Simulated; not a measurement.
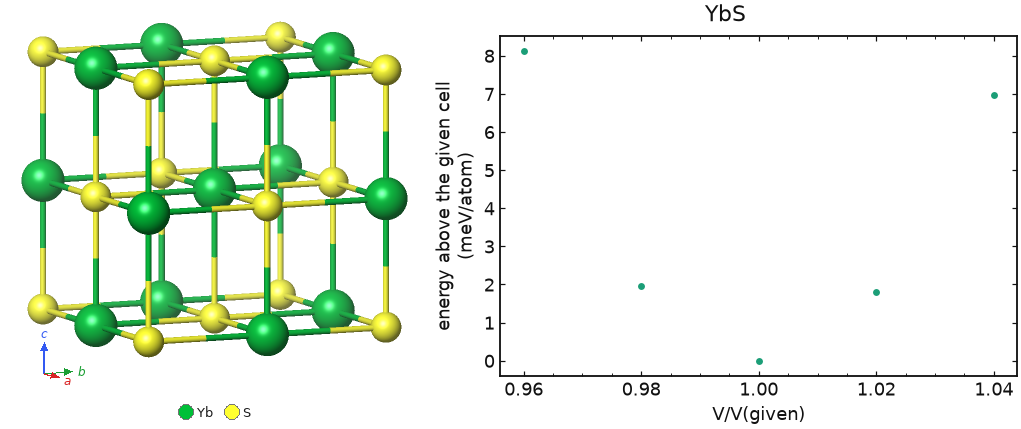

Plotted: energy above the given cell against V/V(given) for YbS, space group Fm-3m (No. 225) (cell built by us, not taken from a database). The conventional cell is drawn beside the plot.

Structure:
```
Yb S
1.0
     0.00000    2.76179    2.76179
     2.76179    0.00000    2.76179
     2.76179    2.76179    0.00000
Yb S
1 1
Direct
  0.50000 0.50000 0.50000
  0.00000 0.00000 0.00000
```

Method: plane-wave density functional theory, PAW datasets, Gaussian smearing 0.05 eV: equation of state, the given zero-pressure cell scaled in volume with shape and atoms relaxed (as far as symmetry leaves them free). Level: r2SCAN with rVV10, no spin polarisation. The state reached is without moments.

```json
{"setting": "exact exchange fraction", "value": "0"}
{"setting": "fraction rule", "value": "fixed"}
{"setting": "exchange screening", "value": "0 1/Å"}
{"setting": "wave cutoff", "value": "500 eV"}
{"setting": "k mesh", "value": "8×8×8"}
```

V(given) is 21.07 Å³/atom.

From this curve and the settings, what does the calculation give for the pressure at the same points?

The pressure falls from 3.20 GPa at V/V(given) 0.96 to −2.57 GPa at 1.04, and changes sign near 1.00.

| V/V(given) | pressure (GPa) |
| --- | --- |
| 0.96 | 3.20 |
| 0.98 | 1.52 |
| 1.00 | 0.01 |
| 1.02 | −1.34 |
| 1.04 | −2.57 |

Limits of the calculation: no spin-orbit coupling, which matters for these elements.

Run times: 5 of the runs behind this (inputs of 2 atoms) needed 1.7 to 2 s of wall time each (median 1.9 s), on 4 threads of Arm Neoverse V2. Launch command: `dft run input.yaml --threads 4 --pin off --max-ram 6144MiB --backend cpu --events-out ev --progress --plain --runs-dir out`. The hosts were shared with other jobs. The program was a development build.
